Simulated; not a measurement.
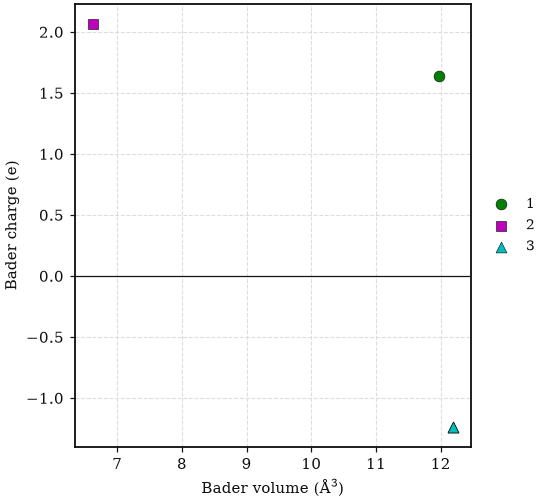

Bader charges of the atoms (positive: electrons lost), against the volumes of their basins.

Structure: CaCrO3, space group Pm-3m, 5 atoms in the cell.

DFT with r2SCAN, PAW plane waves, Ueff = 6.44 eV on Cr d, spin-polarised, 6×6×6 k mesh, Gaussian smearing of 0.017 eV.

Which number is which element?

1 is Ca; 2 is Cr; 3 is O. The Bader charges are Cr +2.06 e, Ca +1.64 e and O −1.23 e.

The structure was built from a prototype or by substitution, so it need not be a known phase.

The run behind this (5 atoms in its input) took 54 s of wall time on one thread (processor not recorded). The program was a development build.
